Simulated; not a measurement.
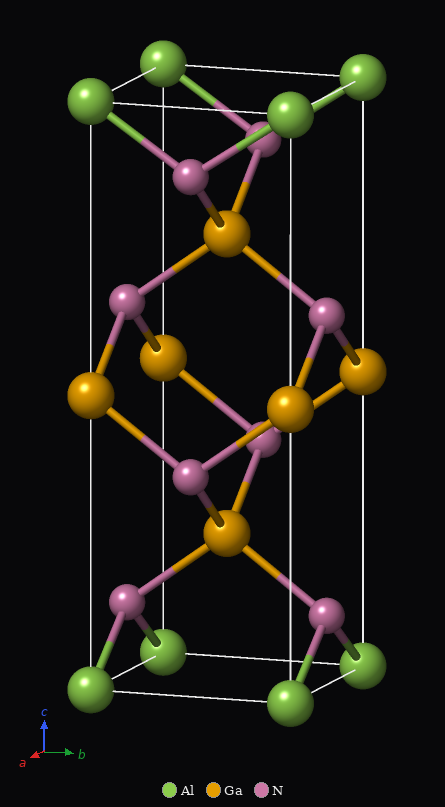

Structure drawing (ball-and-stick), viewed slightly off an axis. The parallelepiped is the conventional unit cell. Cell: a = 3.19 Å, b = 3.19 Å, c = 9.01 Å, α = 90.00°, β = 90.00°, γ = 90.00°.

The initial geometry was a structure type filled with these elements by a generator (whether the compound takes this form wasn't checked). Earlier steps of the study may have refined or changed the cell and positions. A calculation with the program used it as input.

> What structure is drawn here?

The solid is AlGa₃N₄. Space group: P-4m2 (No. 115). Lattice: primitive tetragonal. With Z = 1, the cell contains 1 Al, 3 Ga, 4 N. Around each Al lie four N in a tetrahedral arrangement at about 1.9 Å. Each Ga has four N in a tetrahedral arrangement at about 2.0 Å. N takes two kinds of site: 2g with two Al and two Ga in a tetrahedral arrangement (about 1.9 Å to Al, 2.0 Å to Ga); 2g with four Ga in a tetrahedral arrangement at about 2.0 Å. The bonds build a three-dimensional framework.

The calculation used DFT PBE, scalar-relativistic, plane waves, PAW, with plane-wave cutoff 420 eV, the zone sampled with 8×8×4 points, Gaussian smearing of 0.02 eV, no spin polarisation.

> Does it come out as a metal, or with a gap?

A semiconductor at this level, with a gap of 2.05 eV, direct.

> How are the electrons shared out in a Bader analysis?

Al +2.42 e; Ga +1.54 e; N -1.97 to -1.54 e.

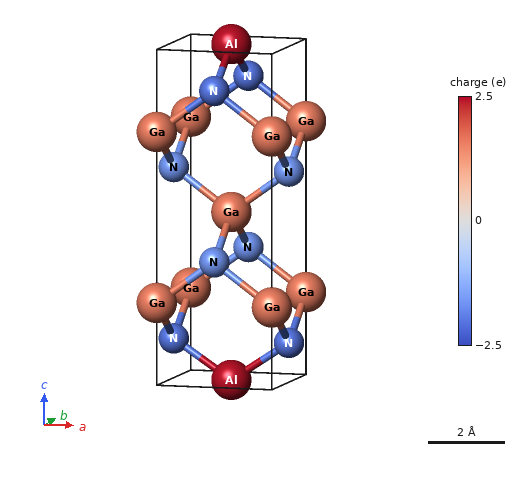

The atoms coloured by those charges. The run's cell of 8 atoms is drawn, so axes and origin can differ from the first picture.

> Can this geometry be taken as optimised?

Yes. All forces vanish to within 0.01 eV/Å. The pressure is 0.0 GPa, close to zero.

The PBE single point behind this (8 atoms in its input) took 91 s on one thread of AMD EPYC 9B45 (Zen 5), with a peak memory of 0.66 GiB. Command: `dft run input.yaml --threads 1 --pin off --max-ram 2560MiB --backend cpu --events-out ev --progress --plain --runs-dir out`. The host was shared, so the time is rough. The program was a development build.
